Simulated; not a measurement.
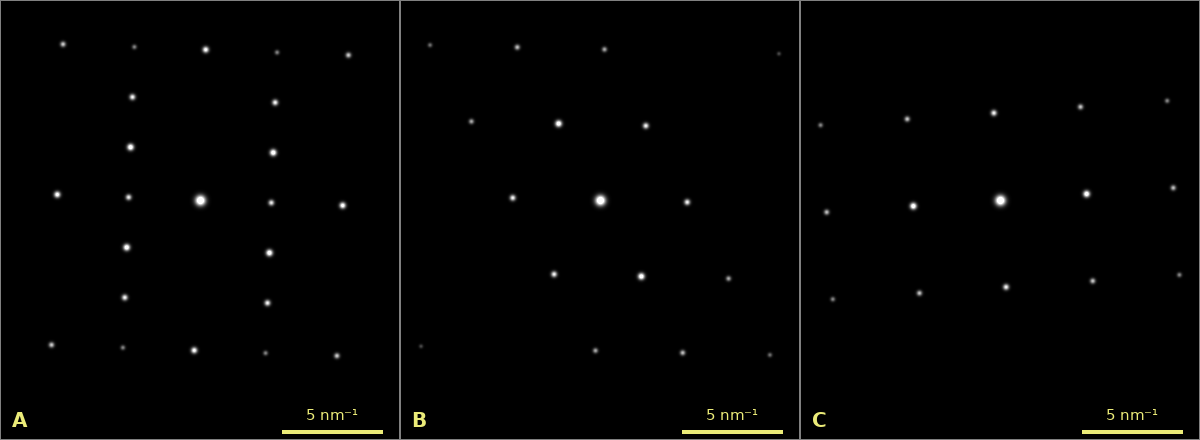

Kinematic zone-axis patterns, calculated for 200 keV electrons with B = 0.5 Å².

All three come from Ti, space group P6/mmm (No. 191), a = 4.605 Å, c = 2.801 Å (hexagonal axes). Structure: the input geometry of an electronic-structure calculation (not necessarily at equilibrium); the starting structure was generated, so it need not be a known form of this composition.

Assign the zone axes [100], [211], [212] to A, B and C.

A is [100]: rectangular net of 0 1 0 (itself too weak to see) at d = 3.99 Å and 0 0 1 at d = 2.80 Å, at 90.0°. B is [211]: centred rectangular net of -1 2 0 at d = 2.30 Å and -1 1 1 at d = 2.29 Å, at 60.1°. C is [212]: rectangular net of -1 2 0 at d = 2.30 Å and -1 0 1 at d = 2.29 Å, at 90.0°.

A run of the calculation behind this (3 atoms in its input) took 3 min (wall time) on 2 threads of Intel Xeon Platinum 8259CL (Skylake/Cascade Lake), with a peak memory of 1.3 GiB. The host was shared, and the program was a development build.
